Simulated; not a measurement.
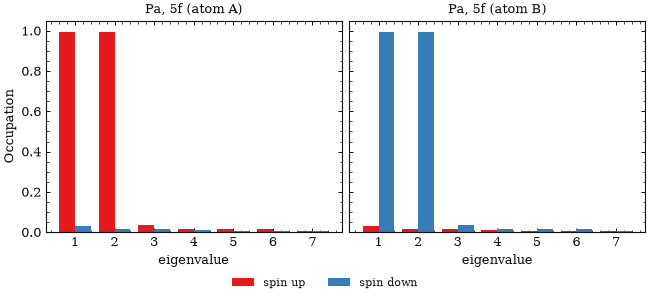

Describe the figure.

Eigenvalues of the local occupation matrix of the f shell, one panel for each unlike atom (Löwdin-orthogonalised atomic projectors). System: PaI3, space group Fm-3m (No. 225), 8 atoms in the cell, BiF3 type. DFT PBE+U, scalar-relativistic, plane waves, PAW, Ueff = 3 eV on Pa f, spin-polarised, 6×6×3 k mesh, 420 eV cutoff.

Counting eigenvalues over 0.6 as filled, Pa (atom A) has 2 filled f states (f²), 2 up and 0 down; the eigenvalues sum to 2.2; Pa (atom B) has 2 filled f states (f²), 0 up and 2 down; the eigenvalues sum to 2.2. The small eigenvalues come from mixing with neighbours' orbitals.

The structure was built from a prototype or by substitution, so it need not be a known phase. Spin-orbit coupling is left out, which matters for Pa. Open shells can settle in several states, and this one need not be the lowest.

The PBE+U single point behind this (8 atoms in its input) took 58 s on 2 threads of Arm Neoverse V2. Command: `dft run input.yaml --threads 2 --pin off --max-ram 3072MiB --backend cpu --events-out ev --progress --plain --runs-dir out`. The host was shared with other jobs. The program was a development build.
